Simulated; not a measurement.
Density-of-states calculation, with input and output: LaPt2Si2 (part 1 of 2)

LaPt2Si2 (I4/mmm, 5 atoms in the cell), computed with DFT HSE06 form with exact-exchange fraction 0.5, scalar-relativistic, plane waves, PAW, no spin polarisation.

Figures and captions count atoms from 1; the log counts them from 0 in places.

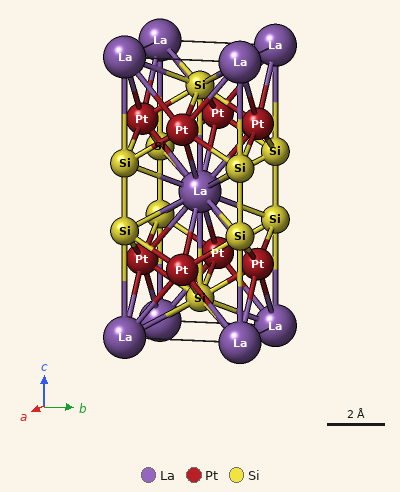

*The structure as given in the input (ball-and-stick view of the cell 2 times as large as that of the calculation, set on its symmetry axes, seen slightly off an axis). An atom can appear more than once, as a periodic image.*

### Summary

| quantity | value |
| --- | --- |
| outcome | converged |
| space group (tolerance 0.01 Å) | I4/mmm (139) |
| electrons treated | 55 |
| free energy | −32593.6728 eV |
| Fermi energy | 15.344 eV |
| gap on the k-point mesh | none (metallic) |
| pressure | −2.06 GPa |
| largest force (length of the vector) | 0.664 eV/Å |
| hardware | 8 threads of Arm Neoverse V2, 24 GiB of memory available, shared host |
| wall time | 39 s (CPU time 4.5 min) |
| peak memory | 4.2 GiB |

### Remarks

Warnings of the run: the exchange loop's threshold is looser than advised for the stress; the SCF threshold is looser than advised for the printed stress. Spin–orbit coupling is left out, which matters for Pt.

### Input file
```yaml
crystal:
  lattice:
    - [-2.1263233289, 2.1263233289, 4.9940548543]
    - [2.1263233289, -2.1263233289, 4.9940548543]
    - [2.1263233289, 2.1263233289, -4.9940548543]
  atoms:
    - { symbol: La, position: [0.0, 0.0, 0.0] }
    - { symbol: Pt, position: [0.75, 0.25, 0.5] }
    - { symbol: Pt, position: [0.25, 0.75, 0.5] }
    - { symbol: Si, position: [0.3789627181, 0.3789627181, 0.0] }
    - { symbol: Si, position: [0.6210372819, 0.6210372819, 0.0] }
basis:
  ecutwfc: 420
  ecutrho_ratio: 4
kpoints:
  mp_grid: { grid: [6, 6, 6] }
hamiltonian:
  xc: { preset: hse06, exx: { coeff: 0.5, omega: 0.20787 } }
scf:
  occupations: { method: gaussian, width: 0.05 }
  n_extra_bands: 13
output:
  forces: true
  stress: true
  eigenvalues: true
  populations: true
  hubbard: { sites: [{ species: La, l: f }] }
  dos: { projected: true, de: 0.02 }
  write_density: true
  write_potential: true
  elf: true
  volumetric_format: npy
```

Launched with:
```bash
dft run input.yaml --threads 8 --pin off --max-ram 12288MiB --backend cpu --events-out ev --progress --plain --runs-dir out
```

### The program's output
```
Warning: output.stress: scf.convergence.dr2_threshold = 1e-7 eV (the SCF's general default) is looser than the 5e-10 eV advised for a printed stress (1e-10 eV for each atom of the cell: 5). What an SCF threshold leaves in a stress goes as its square root, and in the free energy as the threshold itself, and one threshold admits the most on a small cell: of the crystals measured, under no hybrid functional and no lock of the moments, on runs that ended without the residual-converged pass, on stresses that held no estimate of that error, the worst erred by over 100 MPa in a component at 1e-7 eV an atom and by under 5 at 1e-10. Set scf.convergence.dr2_threshold to 5e-10 eV or tighter. The threshold is an SCF's pass mark: one that does not reach it within its budget of iterations ends unconverged, or closes short of it on a stop that the run arms, and scf.convergence.dr2_threshold's page says what that costs each kind of run
Warning: output.stress: scf.exx.energy_threshold = 1e-6 eV is looser than the 5e-8 eV advised for a stress under a hybrid functional (1e-8 eV for each atom of the cell: 5). Every SCF of the exchange loop can meet its threshold on dr2 while the loop round them stops early: no threshold on dr2 bounds what that leaves in the stress. Set scf.exx.energy_threshold to 5e-8 eV or tighter. The threshold is the loop's pass mark: a loop that does not reach it within its budget of cycles ends unconverged, and scf.exx.energy_threshold's page has the law
La: projections on atomic orbitals take those of the free atom [Kr 4d10] 4f0 5s2 5p6 5d1 6s2, of charge +0.00 (hamiltonian.pseudopotentials.projection_atoms); the dataset's partial waves leave at most 1.9e-5 of an orbital's norm unspanned inside its sphere
scf.n_extra_bands = 13 over 28 filled bands (N_el = 55.0): the run solves 41 bands
Engine: dft, aarch64-unknown-linux-gnu
Pseudopotentials: kind: paw
Pseudopotential: La, paw, valence charge 11, recommended cutoff 420 eV (normal), La.paw
Pseudopotential: Pt, paw, valence charge 18, recommended cutoff 420 eV (normal), Pt.paw
Pseudopotential: Si, paw, valence charge 4, recommended cutoff 420 eV (normal), Si.paw
Functional definition: unnamed
  parameter a_1 = 0.5
  parameter omega_1 = 0.20787/angstrom
  exchange = pbe_x + (-a_1)*pbe_x_sr(omega_1) + a_1*exact_x_sr(omega_1)
  correlation = pbe_c
Crystal: 5 atoms, lattice volume = 90.317 Å³
Basis set: ecut = 420 eV, 1737 PW (Γ), exchange–correlation on 80×80×80 points (8 copies of the dense FFT grid, shifted against one another)
Bands: 41, of which v1, the nominal top of the filled ones, is band 28 counted from 1 (27 counted from 0)
Symmetry: 16 space group operations
Space group: I4/mmm (ITA 139), of the structure as read, at distance tolerance 4.5e-5 Å
k-points: 30 of 216
Non-local potential: La, projectors of the file, l = 0: 3, l = 1: 2, l = 2: 2, l = 3: 3
Non-local potential: Pt, projectors of the file, l = 0: 3, l = 1: 2, l = 2: 2, l = 3: 1
Non-local potential: Si, projectors of the file, l = 0: 2, l = 1: 2, l = 2: 2
PAW form: soft (Blöchl's): semilocal exchange-correlation on the pseudo side does not see the compensation charge
PAW frozen core: La, regenerated for the run's functional, and the local potential with it (the file was generated under x = pbe(κ = 0.804, μ = 0.2195149727645171), c = pbe(β = 0.06672455060314922))
PAW frozen core: Pt, regenerated for the run's functional, and the local potential with it (the file was generated under x = pbe(κ = 0.804, μ = 0.2195149727645171), c = pbe(β = 0.06672455060314922))
PAW frozen core: Si, regenerated for the run's functional, and the local potential with it (the file was generated under x = pbe(κ = 0.804, μ = 0.2195149727645171), c = pbe(β = 0.06672455060314922))
PAW one-centre angular grid: La, 590 points (default); XC on 64 Gauss nodes
PAW one-centre angular grid: Pt, 590 points (default); XC on 64 Gauss nodes
PAW one-centre angular grid: Si, 110 points (default); XC on 64 Gauss nodes
Initial density: superposition of atomic densities (neutral atoms: chi_scale 0, normalization atom), corrected by the library's trained network
Initial wavefunctions: pseudopotential atomic-orbital guess
Functional: x = pbe(κ = 0.804, μ = 0.2195149727645171), c = pbe(β = 0.06672455060314922), warm-up for x = pbe(κ = 0.804, μ = 0.2195149727645171) + 0.5 (exact − pbe) at short range (hse, ω = 0.20787 Å⁻¹), c = pbe(β = 0.06672455060314922)
SCF iter   1: F=—  HF=-32572.852686 eV  |F-HF|=—  |Δ(HF+E_count)|=         —  Δρ=6.42e-3  dr2=3.12e-2  ethr=1.77e-3  ⟨swp⟩=5.3  Hψ=5262  notcnv=0
preconditioner: auto → Kerker (q_TF=auto, 2.512 Å⁻¹)  [metal: Δε(μ)=0.011 eV  Ē_g=9.072 eV  σ=0.050 eV  W_gap=0.12  n_scr=30 (ndim 8)  ℏωp=23.8 eV  f_vac=0.000  D(μ)=3.52/eV (n_scr^D=32)]
iter 2 solved again at ethr=5.12e-6 eV; its pass at ethr=5.68e-5 eV (dr2=2.82e-3 eV) is discarded
SCF iter   2: F=—  HF=-32572.846626 eV  |F-HF|=—  |Δ(HF+E_count)|=   6.06e-3  Δρ=2.14e-3  dr2=2.83e-3  ethr=5.12e-6  ⟨swp⟩=2.8  Hψ=5191  notcnv=0  defer=2
SCF iter   3: F=—  HF=-32572.846196 eV  |F-HF|=—  |Δ(HF+E_count)|=   4.30e-4  Δρ=1.08e-3  dr2=9.41e-4  ethr=5.12e-6  ⟨swp⟩=2.1  Hψ=2268  notcnv=0  defer=2
SCF iter   4: F=—  HF=-32572.846039 eV  |F-HF|=—  |Δ(HF+E_count)|=   1.58e-4  Δρ=1.33e-4  dr2=1.09e-5  ethr=1.71e-6  ⟨swp⟩=3.2  Hψ=2329  notcnv=0  defer=2
SCF iter   5: F=—  HF=-32572.846043 eV  |F-HF|=—  |Δ(HF+E_count)|=   4.58e-6  Δρ=3.30e-5  dr2=1.34e-6  ethr=1.99e-8  ⟨swp⟩=4.4  Hψ=3282  notcnv=0
SCF iter   6: F=—  HF=-32572.846043 eV  |F-HF|=—  |Δ(HF+E_count)|=   1.40e-7  Δρ=8.51e-6  dr2=1.02e-7  ethr=2.44e-9  ⟨swp⟩=2.9  Hψ=2129  notcnv=0
SCF iter   7: F=—  HF=-32572.846043 eV  |F-HF|=—  |Δ(HF+E_count)|=   9.31e-9  Δρ=2.80e-6  dr2=9.58e-9  ethr=1.86e-10  ⟨swp⟩=3.9  Hψ=2482  notcnv=0
SCF iter   8: F=-32572.846043 eV  HF=-32572.846043 eV  |F-HF|=2.69e-10  |Δ(HF+E_count)|=  7.42e-10  Δρ=7.22e-7  dr2=7.21e-10  ethr=1.74e-11  ⟨swp⟩=3.2  Hψ=2274  notcnv=0
SCF 1 converged in 8 iterations: F = -32572.846043 eV  dr2 = 7.21e-10
  greatest PAW one-centre occupation: 1.000 electrons in one spin orbital (limit 2), on the Pt atom at site 2 (counted from 0), in its partial waves of l = 0
Initial density: handed on by an earlier stage of this run
Initial wavefunctions: those handed on with the density
Functional: x = pbe(κ = 0.804, μ = 0.2195149727645171) + 0.5 (exact − pbe) at short range (hse, ω = 0.20787 Å⁻¹), c = pbe(β = 0.06672455060314922)
Exchange kernel: α = 0.5000, screened, ω = 0.2079 Å⁻¹, Wigner–Seitz truncation, v(0) = 1046.8910 eV·Å³, q-mesh 6×6×6, nearest image of the exchange supercell L = 25.52 Å, pair-density grid 24×24×24, without the augmentation charges, whose exchange is taken in its separable form by FFT convolution over the k-point mesh (sized by the pseudopotential files, 32×32×24 at the most), smooth part of the exact exchange by density-matrix convolution
Frozen-core exchange: fock
iter 1 solved again at ethr=2.02e-3 eV; its pass at ethr=1.00e-1 eV (dr2=1.11e0 eV) is discarded
SCF iter   1: F=—  HF=-32593.904701 eV  |F-HF|=—  |Δ(HF+E_count)|=         —  Δρ=2.30e-2  dr2=1.22e0  ethr=2.02e-3  ⟨swp⟩=4.6  Hψ=5501  notcnv=0
preconditioner: auto → Kerker (q_TF=auto, 2.512 Å⁻¹)  [metal: Δε(μ)=0.041 eV  Ē_g=14.054 eV  σ=0.050 eV  W_gap=0.39  n_scr=30 (ndim 8)  ℏωp=23.8 eV  f_vac=0.000  D(μ)=1.44/eV (n_scr^D=10)]
SCF iter   2: F=—  HF=-32593.657774 eV  |F-HF|=—  |Δ(HF+E_count)|=   2.47e-1  Δρ=9.68e-3  dr2=2.67e-1  ethr=2.02e-3  ⟨swp⟩=3.3  Hψ=2534  notcnv=0
preconditioner: auto → none  [insulator: Δε(μ)=0.134 eV  Ē_g=13.772 eV  σ=0.050 eV  W_gap=0.65  n_scr=30 (ndim 8)  ℏωp=23.8 eV  f_vac=0.000  D(μ)=1.77/eV (n_scr^D=10)]
SCF iter   3: F=—  HF=-32593.596187 eV  |F-HF|=—  |Δ(HF+E_count)|=   6.16e-2  Δρ=3.34e-3  dr2=4.30e-2  ethr=4.24e-4  ⟨swp⟩=4.9  Hψ=3703  notcnv=0
SCF iter   4: F=—  HF=-32593.670632 eV  |F-HF|=—  |Δ(HF+E_count)|=   7.44e-2  Δρ=2.29e-3  dr2=6.44e-3  ethr=5.67e-5  ⟨swp⟩=5.1  Hψ=3865  notcnv=0
SCF iter   5: F=—  HF=-32593.669188 eV  |F-HF|=—  |Δ(HF+E_count)|=   1.44e-3  Δρ=6.48e-4  dr2=2.56e-3  ethr=8.94e-6  ⟨swp⟩=3.0  Hψ=2545  notcnv=0
SCF iter   6: F=—  HF=-32593.669144 eV  |F-HF|=—  |Δ(HF+E_count)|=   4.43e-5  Δρ=1.41e-4  dr2=1.97e-3  ethr=6.39e-7  ⟨swp⟩=3.1  Hψ=2281  notcnv=0
SCF iter   7: F=—  HF=-32593.675733 eV  |F-HF|=—  |Δ(HF+E_count)|=   6.59e-3  Δρ=8.83e-4  dr2=2.22e-3  ethr=2.04e-8  ⟨swp⟩=5.0  Hψ=4877  notcnv=0
SCF iter   8: F=—  HF=-32593.675701 eV  |F-HF|=—  |Δ(HF+E_count)|=   3.21e-5  Δρ=1.57e-4  dr2=2.42e-4  ethr=2.04e-8  ⟨swp⟩=5.1  Hψ=5210  notcnv=0
SCF iter   9: F=-32593.675807 eV  HF=-32593.675824 eV  |F-HF|=1.72e-5  |Δ(HF+E_count)|=   1.23e-4  Δρ=9.40e-5  dr2=3.71e-5  ethr=2.04e-8  ⟨swp⟩=4.6  Hψ=3793  notcnv=0
SCF 2 stopped early in 9 iterations: F = -32593.675807 eV  dr2 = 3.71e-5
  Residual-converged pass: ⟨swp⟩=4.0  Hψ=2975  notcnv=0  max |occ|·‖R‖ = 6.7e-6 eV (tolerance 6.7e-6 eV)  dr2=3.72e-5  dr2_onsite=7.10e-7  max |Δocc| = 5.1e-10
  greatest PAW one-centre occupation: 1.001 electrons in one spin orbital (limit 2), on the Pt atom at site 2 (counted from 0), in its partial waves of l = 0
hybrid outer 1: dexx = +1.026e-1 eV, tail = 6.66e-4 eV
Exchange kernel: α = 0.5000, screened, ω = 0.2079 Å⁻¹, Wigner–Seitz truncation, v(0) = 1046.8910 eV·Å³, q-mesh 6×6×6, nearest image of the exchange supercell L = 25.52 Å, pair-density grid 24×24×24, without the augmentation charges, whose exchange is taken in its separable form by FFT convolution over the k-point mesh (sized by the pseudopotential files, 32×32×24 at the most), smooth part of the exact exchange by density-matrix convolution
Frozen-core exchange: fock
SCF iter   1: F=—  HF=-32593.672829 eV  |F-HF|=—  |Δ(HF+E_count)|=         —  Δρ=2.40e-4  dr2=2.17e-5  ethr=6.05e-6  ⟨swp⟩=5.9  Hψ=3440  notcnv=0
preconditioner: auto → none  [insulator: Δε(μ)=0.066 eV  Ē_g=13.385 eV  σ=0.050 eV  W_gap=0.57  n_scr=30 (ndim 8)  ℏωp=23.8 eV  f_vac=0.000  D(μ)=1.90/eV (n_scr^D=10)]
SCF iter   2: F=—  HF=-32593.672832 eV  |F-HF|=—  |Δ(HF+E_count)|=   3.80e-6  Δρ=1.23e-4  dr2=4.71e-6  ethr=3.57e-8  ⟨swp⟩=4.7  Hψ=3231  notcnv=0
SCF iter   3: F=—  HF=-32593.672831 eV  |F-HF|=—  |Δ(HF+E_count)|=   8.62e-7  Δρ=4.70e-5  dr2=1.18e-6  ethr=8.09e-9  ⟨swp⟩=5.1  Hψ=3013  notcnv=0
SCF iter   4: F=—  HF=-32593.672831 eV  |F-HF|=—  |Δ(HF+E_count)|=   4.18e-7  Δρ=1.18e-5  dr2=7.97e-8  ethr=1.98e-9  ⟨swp⟩=5.3  Hψ=2935  notcnv=0  defer=1
SCF iter   5: F=—  HF=-32593.672831 eV  |F-HF|=—  |Δ(HF+E_count)|=   2.83e-9  Δρ=4.34e-6  dr2=2.19e-8  ethr=1.30e-10  ⟨swp⟩=5.8  Hψ=3675  notcnv=0  defer=4
SCF iter   6: F=-32593.672831 eV  HF=-32593.672831 eV  |F-HF|=3.93e-10  |Δ(HF+E_count)|=   7.53e-9  Δρ=8.67e-7  dr2=6.04e-10  ethr=3.68e-11  ⟨swp⟩=5.7  Hψ=3219  notcnv=0  defer=3
SCF 3 converged in 6 iterations: F = -32593.672831 eV  dr2 = 6.04e-10
  Residual-converged pass: ⟨swp⟩=4.0  Hψ=3191  notcnv=0  max |occ|·‖R‖ = 2.6e-7 eV (tolerance 2.7e-7 eV)  dr2=6.05e-10  dr2_onsite=1.08e-10  max |Δocc| = 5.4e-12
hybrid outer 2: dexx = +1.930e-5 eV, tail = 1.37e-6 eV, Δε = 1.85e-2 eV (about 9.34e-4 eV left of the loop's levels), ΔF = 9.70e-3 eV/Å (tail 4.31e-3)
Exchange kernel: α = 0.5000, screened, ω = 0.2079 Å⁻¹, Wigner–Seitz truncation, v(0) = 1046.8910 eV·Å³, q-mesh 6×6×6, nearest image of the exchange supercell L = 25.52 Å, pair-density grid 24×24×24, without the augmentation charges, whose exchange is taken in its separable form by FFT convolution over the k-point mesh (sized by the pseudopotential files, 32×32×24 at the most), smooth part of the exact exchange by density-matrix convolution
Frozen-core exchange: fock
SCF iter   1: F=—  HF=-32593.672838 eV  |F-HF|=—  |Δ(HF+E_count)|=         —  Δρ=2.51e-5  dr2=1.65e-7  ethr=1.25e-8  ⟨swp⟩=7.2  Hψ=3507  notcnv=0
preconditioner: auto → none  [insulator: Δε(μ)=0.067 eV  Ē_g=13.380 eV  σ=0.050 eV  W_gap=0.57  n_scr=30 (ndim 8)  ℏωp=23.8 eV  f_vac=0.000  D(μ)=1.89/eV (n_scr^D=10)]
SCF iter   2: F=—  HF=-32593.672838 eV  |F-HF|=—  |Δ(HF+E_count)|=   6.47e-9  Δρ=1.32e-5  dr2=4.14e-8  ethr=2.75e-10  ⟨swp⟩=5.8  Hψ=2853  notcnv=0  defer=19
SCF iter   3: F=—  HF=-32593.672838 eV  |F-HF|=—  |Δ(HF+E_count)|=   1.36e-8  Δρ=3.85e-6  dr2=8.45e-9  ethr=7.26e-11  ⟨swp⟩=5.8  Hψ=2792  notcnv=0  defer=23
SCF iter   4: F=—  HF=-32593.672838 eV  |F-HF|=—  |Δ(HF+E_count)|=   2.91e-9  Δρ=6.41e-7  dr2=6.40e-10  ethr=1.42e-11  ⟨swp⟩=5.8  Hψ=2891  notcnv=0  defer=27
SCF iter   5: F=-32593.672838 eV  HF=-32593.672838 eV  |F-HF|=2.18e-11  |Δ(HF+E_count)|=  1.42e-10  Δρ=1.46e-7  dr2=1.08e-11  ethr=1.74e-12 (applied; sched 1.00e-12)  ⟨swp⟩=3.7  Hψ=2357  notcnv=0
SCF 4 converged in 5 iterations: F = -32593.672838 eV  dr2 = 1.08e-11
  Residual-converged pass: ⟨swp⟩=3.9  Hψ=2915  notcnv=0  max |occ|·‖R‖ = 2.7e-7 eV (tolerance 2.7e-7 eV)  dr2=1.14e-11  dr2_onsite=1.00e-12  max |Δocc| = 1.5e-12
```
